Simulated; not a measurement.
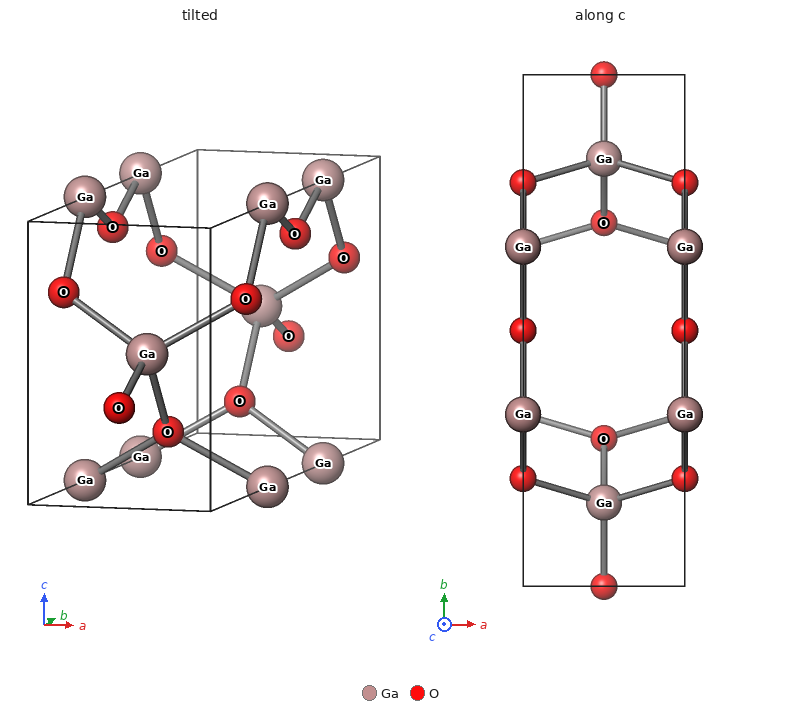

This ball-and-stick model is shown slightly off an axis and along the c axis. Atoms at the boundary of the conventional unit cell (the box) are drawn once for each face, edge or corner they touch. Cell: a = 3.16 Å, b = 10.00 Å, c = 4.75 Å, α = 90.00°, β = 90.00°, γ = 90.00°.

Its origin is a structure type filled with these elements by a generator (whether the compound takes this form wasn't checked). Earlier steps of the study may have refined or changed the cell and positions. A calculation with the program used it as input.

Q: Explain the picture.

A: The solid is Ga2O3. Its lattice is body-centred orthorhombic, its space group Imm2 (No. 44). Atoms per cell: 10 (4 Ga, 6 O). The Ga atoms are each bonded to four O in a distorted tetrahedral arrangement at about 1.8 to 1.9 Å. O takes two kinds of site: 4d with three Ga in a distorted trigonal planar arrangement at about 1.9 Å; 2b with two Ga in a bent arrangement at about 1.8 Å. The bonds build a three-dimensional framework.

Electronic-structure method: DFT r2SCAN, scalar-relativistic, plane waves, PAW. Parameters: wavefunction cutoff 500 eV, k-points about 0.24 Å⁻¹ apart, Gaussian smearing of 0.02 eV, no spin polarisation.

Q: Does it come out as a metal, or with a gap?

A: A semiconductor at this level, with a gap of 2.13 eV, indirect.

Q: List the Bader charges.

A: Ga +1.95 e; O -1.31 to -1.27 e.

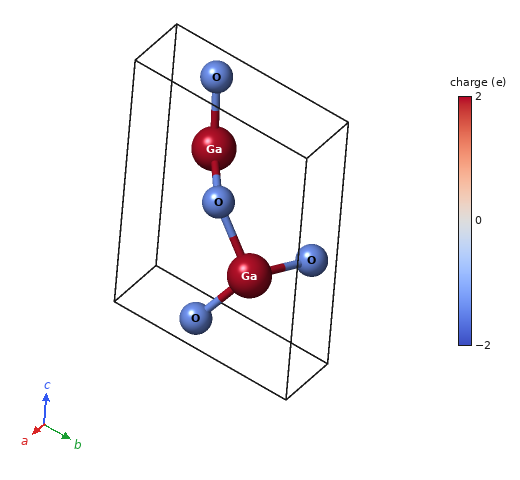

The atoms coloured by those charges. The run's cell of 5 atoms is drawn in a reduced setting, so axes and origin can differ from the first picture.

Q: Can this geometry be taken as optimised?

A: No. The largest force is 0.39 eV/Å, on O. The pressure is -5.3 GPa, so the cell would contract.

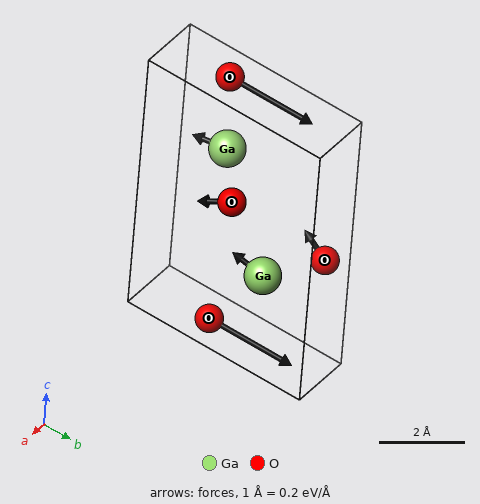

The forces as arrows. The run's cell of 5 atoms is drawn in a reduced setting, so axes and origin can differ from the first picture.

Run time: the r2SCAN single point behind this (5 atoms in its input) took 3.8 min (wall time) on one thread of Intel Xeon Platinum 8488C (Sapphire Rapids), with a peak memory of 1.3 GiB. The command was `dft run input.yaml --threads 1 --pin off --max-ram 2560MiB --backend cpu --events-out ev --progress --plain --runs-dir out`. The host was shared with other jobs. The program was a development build.
